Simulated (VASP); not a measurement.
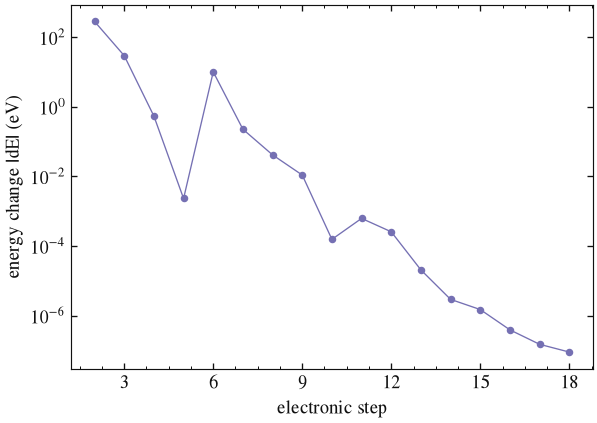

The plot shows the electronic steps of a calculation: energy change |dE|.

System: ZnO (P6_3/mmc, 4 atoms in the cell; hydrostatic strain +2.3%).
Method: DFT, r2SCAN, plane waves, PAW in VASP; cutoff 520 eV, 12×12×6 k-mesh, Gaussian smearing of 0.01 eV.

How did this run end?

Answer. It converged, after 18 steps. The energy change falls unevenly and jumps up by a factor of two or more twice on the way down, most sharply at step 6 (by about 4 orders of magnitude). The jump at step 6 comes where the charge density, held fixed for the first 5 steps, starts to be updated.

What is the energy change at the start and at the end?

Answer. It starts near 300 and ends near 9 × 10⁻⁸ eV.

Run time: the r2SCAN single point behind this (4 atoms in its input) needed 4.4 min of wall time on one MPI rank of Intel Xeon Platinum 8488C. The command was `mpirun -np 1 vasp_std`. The host was shared, so the time is rough.
